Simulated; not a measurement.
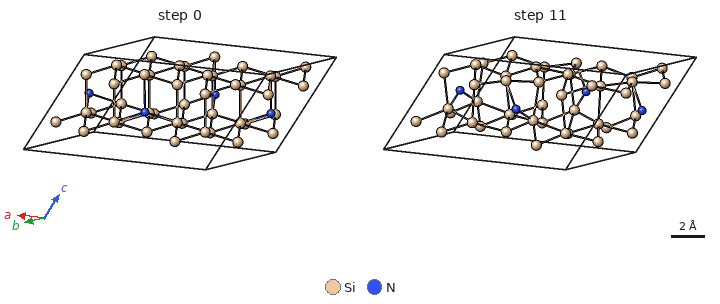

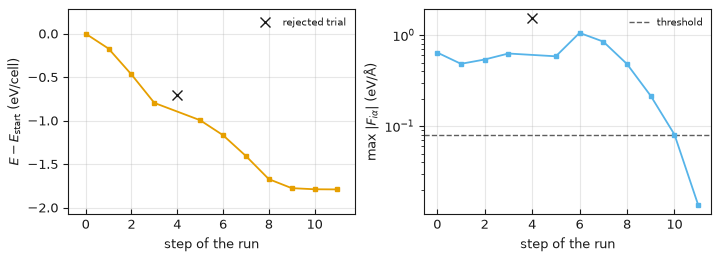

First and last geometry of a relaxation of a defect cell of composition Si$_{16}$N, with the history of the run. Style: ball-and-stick. Shown: the conventional cell (2 times the calculation's cell) (origin shifted), from a free direction. Lengths and directions refer to the drawn axes.

It is an interstitial N in diamond Si. The run prepares the start of a later molecular dynamics calculation, from a guessed geometry.

Method: DFT LDA, scalar-relativistic, plane waves, PAW.

Input
```yaml
crystal:
  lattice:
    - [0.0, 5.43, 5.43]
    - [5.43, 0.0, 5.43]
    - [5.43, 5.43, 0.0]
  atoms:
    - { symbol: Si, position: [0.0, 0.0, 0.0] }
    - { symbol: Si, position: [0.125, 0.125, 0.125] }
    - { symbol: Si, position: [0.0, 0.0, 0.5] }
    - { symbol: Si, position: [0.125, 0.125, 0.625] }
    - { symbol: Si, position: [0.0, 0.5, 0.0] }
    - { symbol: Si, position: [0.125, 0.625, 0.125] }
    - { symbol: Si, position: [0.0, 0.5, 0.5] }
    - { symbol: Si, position: [0.125, 0.625, 0.625] }
    - { symbol: Si, position: [0.5, 0.0, 0.0] }
    - { symbol: Si, position: [0.625, 0.125, 0.125] }
    - { symbol: Si, position: [0.5, 0.0, 0.5] }
    - { symbol: Si, position: [0.625, 0.125, 0.625] }
    - { symbol: Si, position: [0.5, 0.5, 0.0] }
    - { symbol: Si, position: [0.625, 0.625, 0.125] }
    - { symbol: Si, position: [0.5, 0.5, 0.5] }
    - { symbol: Si, position: [0.625, 0.625, 0.625] }
    - { symbol: "N", position: [0.3739606, 0.876847, 0.86924], spin: 1.0 }
magnetization:
  spin_polarized: true
basis:
  ecutwfc: 420.0
kpoints:
  mp_grid: { grid: [2, 2, 2] }
hamiltonian:
  xc: lda
scf:
  occupations: { method: fermi_dirac, width: 0.02 }
  lower_state_search: "off"
relax:
  f_tol: 0.08
  max_steps: 25
  adjacent_minimum: "off"
```

Launched with:
```bash
dft run input.yaml --threads 1 --pin off --max-ram 3072MiB --backend cpu --events-out ev --progress --plain --runs-dir out
```

What do the curves and the structures tell?

Answer. It converged. The energy falls by 1.790 eV per cell of the calculation in 10 accepted moves (11 points after the start). Largest force component: 0.64 eV/Å at the start, 0.014 eV/Å at the end. The line search rejected the trial step at point 4 of the run, counted from 0. The largest move is that of N17, 0.86 Å along [−1 0 1]. By element the largest moves are N 0.86 Å, Si 0.39 Å. The cell doesn't change. Among the contacts that change: Si9–N17 2.382 → 3.389 Å, Si13–N17 2.363 → 1.836 Å, Si1–N17 2.345 → 1.836 Å, Si11–N17 2.315 → 1.836 Å. Bond angles that change, for instance: Si1–Si6–Si13 109.5° → 84.4°, Si4–Si1–Si6 109.5° → 128.8°, Si2–Si1–Si10 109.5° → 95.4°. The program noted that the starting moments weren't kept. The run may lie on a higher electronic state than the lowest, so the end point isn't shown to be the ground-state structure. Cost: 3.8 min on 1 thread of Arm Neoverse V1, with other jobs on the host, peak memory 0.64 GiB.

Limits of the set-up: the k-point mesh may be coarse for a cell with partly filled bands; the periodic images lie only 7.7 Å apart, so the values are limited by the cell's size.
